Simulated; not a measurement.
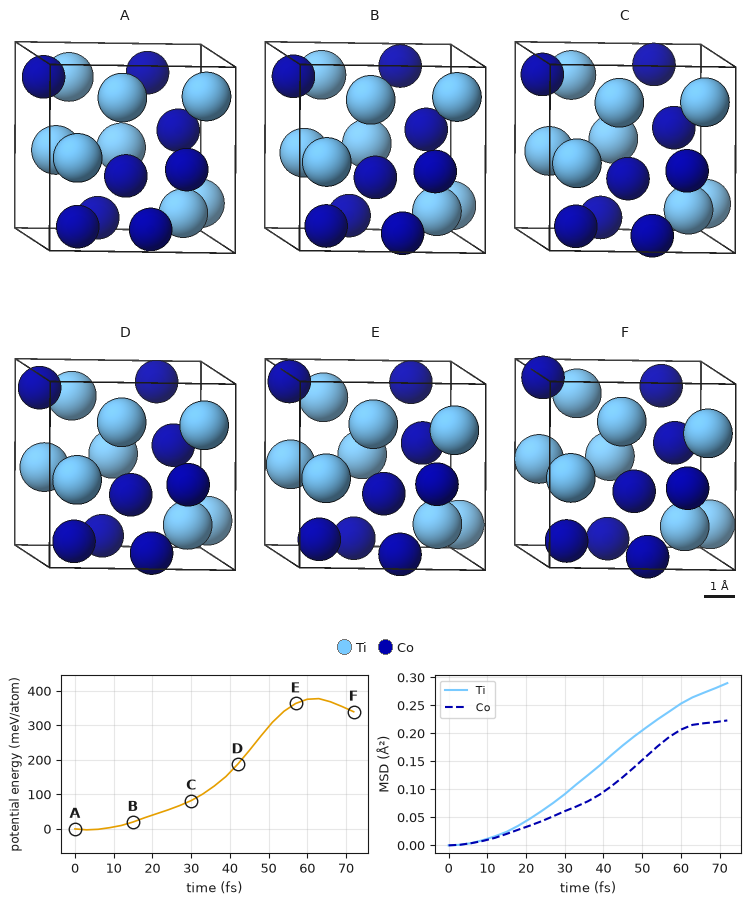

Molecular dynamics of an amorphous cell of composition TiCo (16 atoms in the cell), 72 fs long. Frames (A at 0 fs, B at 15 fs, C at 30 fs, D at 42 fs, E at 57 fs, F at 72 fs) and the history of the run. The picture is a spheres-only view of the simulation cell, seen slightly off an axis.

These are results of an electronic-structure code, DFT PBE, scalar-relativistic, plane waves, PAW, not measurements. Run with plane-wave cutoff 320 eV; k-point mesh 1 × 1 × 1; Fermi-Dirac smearing 0.24 eV; volume 1.16 times that of the reference cell; set temperature 2780 K; time step 3 fs.

> Describe the run.

Root-mean-square distances from the starting positions over the second half, with the common drift of all atoms taken out: Ti 0.47 Å, Co 0.41 Å. The run lasts only 72 fs, too short to tell vibration from diffusion. The mean temperature in the second half is 2598 K (standard deviation 278 K). The potential energy still changes at the end, so equilibrium isn't shown. The potential energy in the second half lies on average 292 meV per atom above the first frame. The mean pressure there is 1.8 GPa.

Limits of the set-up: the k-point mesh may be coarse for a cell with partly filled bands; the cutoff lies below the recommended one; the periodic images lie only 6.2 Å apart, so the values are limited by the cell's size.

The PBE dynamics run behind this (16 atoms in its input) took 89 s of wall time on 2 threads of Arm Neoverse N1, with a peak memory of 0.44 GiB. The command was `dft run input.yaml --threads 2 --pin off --max-ram 5120MiB --backend cpu --events-out ev --progress --plain --runs-dir out`. The host was shared with other jobs. The program was a development build.
